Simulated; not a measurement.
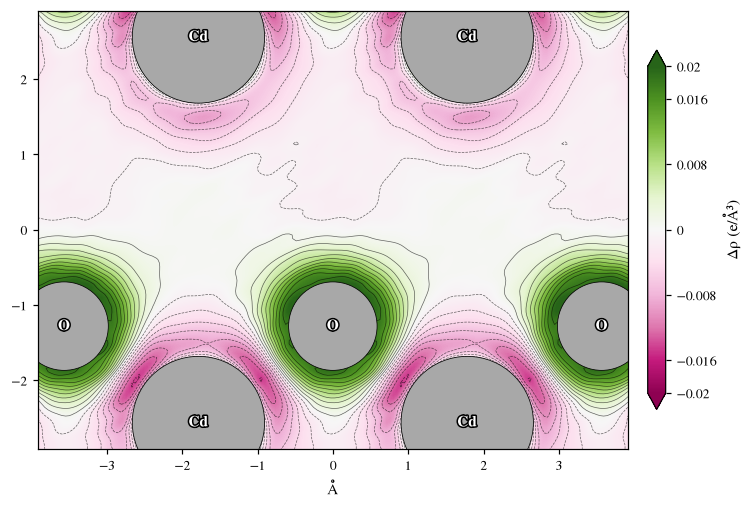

CdO. Difference of the valence pseudo-densities of two functionals at the same geometry, on the (11̄0) plane of the calculation cell: one of PBE and r2SCAN less the other.

Both computed with an electronic-structure code (plane waves, PAW), on the same k-point mesh. Grey discs cover the atomic cores.

```
CELL_PARAMETERS angstrom
0.00000 2.52304 2.55886
2.52304 0.00000 2.55886
2.52304 2.52304 0.00000
ATOMIC_POSITIONS crystal
Cd 0.00000 0.00000 0.00000
O 0.25000 0.25000 0.25000
```

Q: Which was subtracted from which, and what does the map show?

A: It is r2SCAN less PBE. Against PBE, r2SCAN gives less density around Cd (−0.010 e/Å³ on average at 1.1 Å from the nucleus), more density around O (+0.015 e/Å³ on average at 0.7 Å from the nucleus) and a change of −0.012 e/Å³ at the midpoint of Cd–O.

Wall-clock times with 2 atoms in the input: PBE single point, 2.1 s; r2SCAN single point, 4.8 s. They ran on 4 threads of Arm Neoverse N1. Each time covers all that its run computed. The hosts were shared, and the program was a development build.
